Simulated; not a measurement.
**Run report: NiSi2, geometry relaxation (part 2 of 2)**

NiSi2 (I4/mmm, 3 atoms in the cell); DFT, PBE, PAW with the program's default frozen-core files, scalar-relativistic, no spin polarisation; cutoff 420 eV, 14×14×14 k-mesh, Fermi–Dirac smearing of 0.05 eV. Its volume is 0.88 times that of the source entry. It belongs to a series of runs on one base structure; here: shape and atoms relaxed at 0.88 of the volume.

Geometry of the input (Å; fractional positions):
```
-1.5871  1.5871  3.3702
1.5871  -1.5871  3.3702
1.5871  1.5871  -3.3702
Ni 0.0000  0.0000  0.0000
Si 0.3321  0.3321  -0.0000
Si -0.3321  -0.3321  0.0000
```

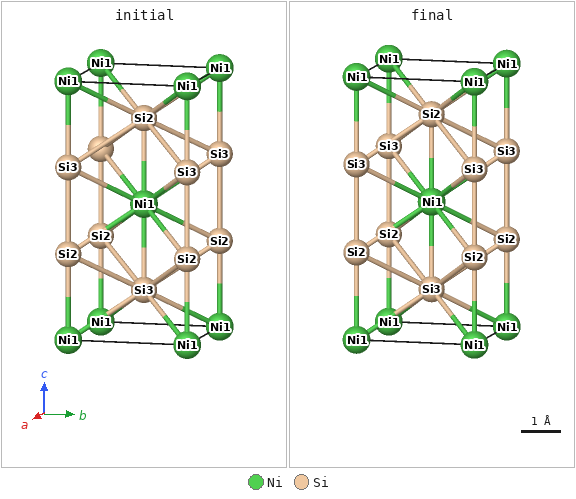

Fig. 1: Before (left) and after (right) the relaxation, at one scale (ball-and-stick view of the cell 2 times as large as that of the calculation, set on its symmetry axes, seen slightly off an axis). The energy falls by 8.9 meV per cell of the calculation in 4 geometry steps. The pressure goes from 23.73 to 22.97 GPa. The atoms keep their places relative to the cell (all moves are under 0.005 Å). The drawn cell changes at constant volume: a = b 3.174 → 3.148 Å (−0.8 %), c 6.740 → 6.853 Å (+1.7 %). Among the contacts that change: Ni1–Si2 2.239 → 2.278 Å, Si2–Si3 2.263 → 2.297 Å. The space group stays I4/mmm (No. 139). A last SCF at the same geometry on a re-selected plane-wave basis shifts the energy by −0.1 meV per cell of the calculation. (Atoms are counted from 1 in the order of the input.)

```
basis re-selected at this cell: Δ(F+E_penalty+E_count) = -6.132e-5 eV, ΔP = +0.000 GPa vs the last step (what re-selecting the basis moved, of the pressure what is left beyond the Pulay correction that the steps carried, after the strain that the cell walked since its last selection, with what the two solves' SCF thresholds leave and, on support functions, any second-order correction that the steps lacked; it is no measure of the basis error at this ecutwfc). This SCF's stress stands 1.87e-3 GPa from its target on what of the cell is left free (relax.cell.stress_tol is 6.00e-2 GPa) and its largest allowed force component is 3.19e-3 eV/Å (relax.f_tol is 5.00e-3 eV/Å): within both
SCF converged after 8 iterations
Free energy (F): -7111.001937 eV
Harris-Foulkes:  -7111.001937 eV  (|F-HF|=2.73e-12)
Internal energy: -7110.987006 eV  (E = F + TS)
E sigma→0 (E₀):  -7110.994471 eV
Entropy (-TS):   -0.014931 eV (-4.977 meV/atom)
Fermi energy:    16.020467 eV
--- Per-component energies (eV) ---
  E_band       = -272.171070
  E_kinetic    = 377.338585
  E_local      = -4615.478525  (includes V_loc(G=0)·N_el)
  E_nonlocal   = 688.964439
  E_hartree    = 2010.966770
  E_xc         = -201.148257
  E_vxc        = -210.911731  (∫ρ·V_xc dr)
  E_paw        = -2657.344305  (= ΣΔE_a)
  E_vpaw       = -534.017852  (= ΣTr[D̂ρ^β])
  E_aug_tail   = 0.000473  (compensation charges beyond the density's cutoff)
  E_ewald      = -2714.286186
  E_smearing   = -0.014931  (= −TS)
  E_closure    = -0.000000  (closes the sum)
  Σ components = -7111.001937   (vs F -7111.001937, Δ=0.00e0)
--- Forces (eV/Å), atoms counted from 1 ---
  atom   1  Ni     0.00000000     0.00000000     0.00000000
  atom   2  Si    -0.00000000    -0.00000000    -0.00318614
  atom   3  Si     0.00000000     0.00000000     0.00318614
  max |Σ_I F_I| component: 1.39e-17 eV/Å
--- Stress (GPa, compression-positive) ---
       22.975639       0.000000      -0.000000
        0.000000      22.975639      -0.000000
        0.000000       0.000000      22.972834
  P = ⅓ Tr σ = 22.9747 GPa (229.747 kbar)
--- Band table (eV; the first three rows and the last of 244) ---
  k-point 0: bands = ["-88.2478", "-48.8903", "-48.5552", "-48.5552", "0.6155", "9.6671", "11.8714", "11.8714", "12.3300", "13.2490", "13.3340", "15.7307", "17.6691", "17.6691", "18.1078", "18.1078", "18.3897"]
  k-point 1: bands = ["-88.2478", "-48.8903", "-48.5555", "-48.5555", "0.7650", "9.7458", "11.6697", "11.7093", "12.3166", "13.1166", "13.5031", "15.5333", "16.5786", "16.9050", "17.7972", "18.0479", "19.8259"]
  k-point 2: bands = ["-88.2477", "-48.8901", "-48.5565", "-48.5565", "1.2100", "9.9439", "11.1355", "11.3729", "12.2873", "12.6934", "13.6547", "15.2034", "15.8363", "16.1689", "17.0649", "18.0042", "21.7797"]
  k-point 243: bands = ["-88.2478", "-48.8909", "-48.5552", "-48.5552", "2.9798", "4.5257", "11.7683", "11.8874", "12.9165", "12.9165", "13.3226", "13.8173", "13.8173", "18.2959", "19.1271", "24.8330", "25.0431"]
--- Relaxed structure (5 steps of the walk, 5 accepted, 1 SCFs on fresh bases) ---
  F+E_penalty+E_count = -7111.00193655 eV   max|allowed force component| = 3.186e-3 eV/Å   (the final SCF, on the basis selected at the relaxed cell)
  cell:  # Å, volume = 33.9568 Å³
    - [-1.5739732780903348, 1.5739732780903348, 3.426669309636771]
    - [1.5739732780903348, -1.5739732780903348, 3.426669309636771]
    - [1.5739732780903348, 1.5739732780903348, -3.426669309636771]
  atoms:
    - { symbol: Ni, position: [-4.69143909173962e-21, -4.69143909173967e-21, -5.024622398207293e-35] }
    - { symbol: Si, position: [0.33241178215360867, 0.33241178215360867, 1.8012797276592186e-35] }
    - { symbol: Si, position: [-0.33241178215360867, -0.33241178215360867, 3.223342670548075e-35] }
```

### File rho_z.tsv
```
# z_ang	rho[e/angstrom^3]
# format = dft-planar-average/11
# lattice	-1.573973278	1.573973278	3.426669310
# lattice	1.573973278	-1.573973278	3.426669310
# lattice	1.573973278	1.573973278	-3.426669310
# sites	3
# site	28	-0.000000000	0.000000000	-0.000000000
# site	14	0.000000000	-0.000000000	2.278130504
# site	14	0.000000000	0.000000000	-2.278130504
0.000000	1.862026e0
0.136206	1.795742e0
0.272412	1.615753e0
0.408618	1.369199e0
0.544824	1.109867e0
0.681030	8.784341e-1
0.817235	6.942731e-1
0.953441	5.586632e-1
1.089647	4.631435e-1
1.225853	3.970428e-1
1.362059	3.515259e-1
1.498265	3.203969e-1
1.634471	2.993928e-1
1.770677	2.856390e-1
1.906883	2.776203e-1
2.043089	2.749433e-1
2.179295	2.776203e-1
2.315501	2.856390e-1
2.451706	2.993928e-1
2.587912	3.203969e-1
2.724118	3.515259e-1
2.860324	3.970428e-1
2.996530	4.631435e-1
3.132736	5.586632e-1
3.268942	6.942731e-1
3.405148	8.784341e-1
3.541354	1.109867e0
3.677560	1.369199e0
3.813766	1.615753e0
3.949972	1.795742e0
```

### File v_z.tsv
```
# z_ang	v_es[eV]	v_tot[eV]
# format = dft-planar-average/11
# xc	pbe
# density_cutoff_ev	1680
# datasets	Ni=:simpson_from_first_knot:soft	Si=:simpson_from_first_knot:soft
# lattice	-1.573973278	1.573973278	3.426669310
# lattice	1.573973278	-1.573973278	3.426669310
# lattice	1.573973278	1.573973278	-3.426669310
# sites	3
# site	28	-0.000000000	0.000000000	-0.000000000
# site	14	0.000000000	-0.000000000	2.278130504
# site	14	0.000000000	0.000000000	-2.278130504
0.000000	-7.128523e0	-2.151621e1
0.136206	-6.872335e0	-2.120994e1
0.272412	-6.114639e0	-2.030234e1
0.408618	-4.887633e0	-1.882859e1
0.544824	-3.243689e0	-1.684814e1
0.681030	-1.253653e0	-1.444301e1
0.817235	9.940736e-1	-1.172520e1
0.953441	3.391996e0	-8.849615e0
1.089647	5.809890e0	-6.005668e0
1.225853	8.095649e0	-3.377888e0
1.362059	1.009220e1	-1.108601e0
1.498265	1.167726e1	7.106911e-1
1.634471	1.280995e1	2.040771e0
1.770677	1.354162e1	2.908280e0
1.906883	1.395633e1	3.388532e0
2.043089	1.409364e1	3.542401e0
2.179295	1.395633e1	3.388532e0
2.315501	1.354162e1	2.908280e0
2.451706	1.280995e1	2.040771e0
2.587912	1.167726e1	7.106911e-1
2.724118	1.009220e1	-1.108601e0
2.860324	8.095649e0	-3.377888e0
2.996530	5.809890e0	-6.005668e0
3.132736	3.391996e0	-8.849615e0
3.268942	9.940736e-1	-1.172520e1
3.405148	-1.253653e0	-1.444301e1
3.541354	-3.243689e0	-1.684814e1
3.677560	-4.887633e0	-1.882859e1
3.813766	-6.114639e0	-2.030234e1
3.949972	-6.872335e0	-2.120994e1
```

### Trajectory as extended XYZ (Å, eV, eV/Å), 6 frames, from step=1 to step=6
```
3
Lattice="-1.5871 1.5871 3.3702 1.5871 -1.5871 3.3702 1.5871 1.5871 -3.3702" Properties=species:S:1:pos:R:3:forces:R:3 step=1 energy=-7110.99299 pressure_GPa=23.73
Ni    0.0000    0.0000    0.0000    0.0000   0.0000   0.0000
Si    0.0000    0.0000    2.2387    0.0000   0.0000   0.0000
Si    0.0000    0.0000   -2.2387    0.0000   0.0000   0.0000
3
Lattice="-1.5839 1.5839 3.3839 1.5839 -1.5839 3.3839 1.5839 1.5839 -3.3839" Properties=species:S:1:pos:R:3:forces:R:3 step=2 energy=-7110.99700 pressure_GPa=23.50
Ni    0.0000    0.0000    0.0000    0.0000   0.0000   0.0000
Si    0.0000    0.0000    2.2476    0.0000   0.0000   0.0146
Si    0.0000    0.0000   -2.2476    0.0000   0.0000  -0.0146
3
Lattice="-1.5759 1.5759 3.4182 1.5759 -1.5759 3.4182 1.5759 1.5759 -3.4182" Properties=species:S:1:pos:R:3:forces:R:3 step=3 energy=-7111.00170 pressure_GPa=23.06
Ni    0.0000    0.0000    0.0000    0.0000   0.0000   0.0000
Si    0.0000    0.0000    2.2727    0.0000   0.0000  -0.0188
Si    0.0000    0.0000   -2.2727    0.0000   0.0000   0.0188
3
Lattice="-1.5742 1.5742 3.4255 1.5742 -1.5742 3.4255 1.5742 1.5742 -3.4255" Properties=species:S:1:pos:R:3:forces:R:3 step=4 energy=-7111.00187 pressure_GPa=22.99
Ni    0.0000    0.0000    0.0000    0.0000   0.0000   0.0000
Si    0.0000    0.0000    2.2767    0.0000   0.0000   0.0145
Si    0.0000    0.0000   -2.2767    0.0000   0.0000  -0.0145
3
Lattice="-1.5740 1.5740 3.4267 1.5740 -1.5740 3.4267 1.5740 1.5740 -3.4267" Properties=species:S:1:pos:R:3:forces:R:3 step=5 energy=-7111.00187 pressure_GPa=22.97
Ni    0.0000    0.0000    0.0000    0.0000   0.0000   0.0000
Si    0.0000    0.0000    2.2781    0.0000   0.0000  -0.0032
Si    0.0000    0.0000   -2.2781    0.0000   0.0000   0.0032
3
Lattice="-1.5740 1.5740 3.4267 1.5740 -1.5740 3.4267 1.5740 1.5740 -3.4267" Properties=species:S:1:pos:R:3:forces:R:3 step=6 energy=-7111.00194 pressure_GPa=22.97
Ni    0.0000    0.0000    0.0000    0.0000   0.0000   0.0000
Si    0.0000    0.0000    2.2781    0.0000   0.0000  -0.0032
Si    0.0000    0.0000   -2.2781    0.0000   0.0000   0.0032
```

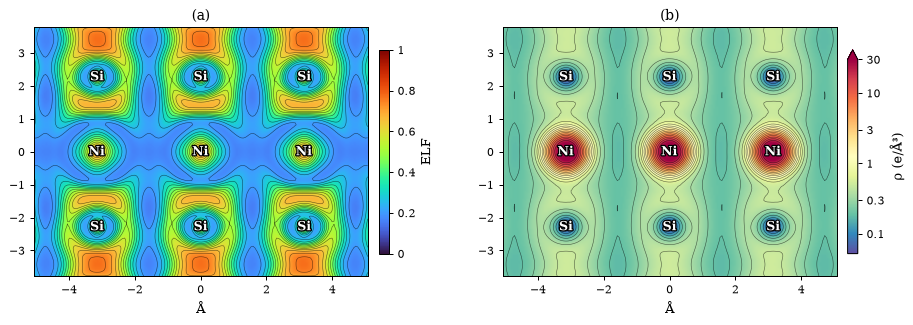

Fig. 2: (a) ELF; (b) valence electron density on the (010) plane of the conventional cell. The section cuts through Ni and Si sites. Si–Ni (2.28 Å): the density is about 0.5 e/Å³ at the midpoint; the ELF is about 0.40 at the midpoint. Away from the nuclei the density in this plane falls to 0.17 e/Å³ at its lowest. The strong features right at Ni lie inside the PAW spheres (semicore, d or f shells) and say nothing about bonding. The fields are those of the smooth PAW valence density.

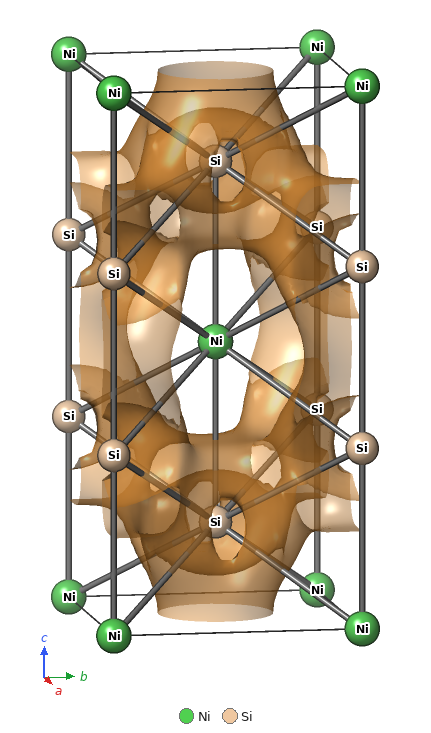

Fig. 3: Isosurface of the electron localisation function at 0.55 (orange), seen slightly off an axis. Core shells and regions of very low density are left out. Sticks mark near contacts. The outline is the cell set on symmetry axes. The ELF exceeds this value in one network that runs through the whole crystal, counted in one cell of 6 atoms. Along the contacts the grid gives the following. Si–Ni (2.28 Å): the ELF is about 0.40 at the midpoint.

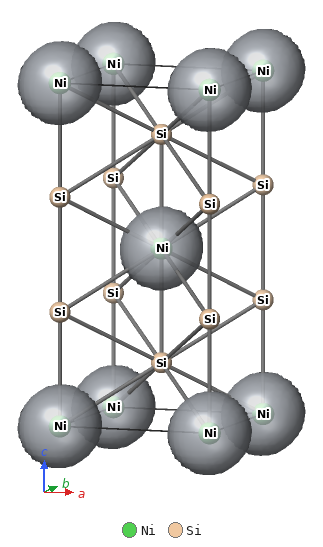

Fig. 4: Isosurface of the valence pseudo-density at 1 e/Å³ (grey), seen slightly off an axis. Sticks mark near contacts. The outline is the cell set on symmetry axes. At this value the density breaks into separate islands; it holds about 55 % of the electrons treated as valence (semicore included). It is pinched off along the Si–Ni (2.28 Å), Si–Si (2.30 Å), Si–Si (2.50 Å) and Si–Ni (2.50 Å) contacts. On the grid the lowest density along these lines, outside the cores, is 0.49 e/Å³ (Si–Ni, 2.28 Å), 0.49 e/Å³ (Si–Si, 2.30 Å), 0.41 e/Å³ (Si–Si, 2.50 Å) and 0.36 e/Å³ (Si–Ni, 2.50 Å).

### Summary

| quantity | value |
| --- | --- |
| outcome | converged |
| space group (tolerance 0.01 Å) | I4/mmm (139) |
| electrons treated | 26 |
| free energy | −7111.0019 eV |
| Fermi energy | 16.020 eV |
| pressure | 22.97 GPa |
| final volume | 33.96 Å³ |
| largest force (length of the vector) at the end | 0.003 eV/Å |
| final cell | a = 4.086 Å, b = 4.086 Å, c = 4.086 Å, α = 134.69°, β = 134.69°, γ = 66.01° |
| hardware | 1 thread of Intel Xeon (Granite Rapids), 32 GiB of memory available, shared host |
| wall time | 25 s |
| peak memory | 0.49 GiB |

### Notes

The run has no spin polarisation, so a magnetic state may lie lower. The cell is under a pressure of 23 GPa at this level, so it is not at its volume of zero pressure.
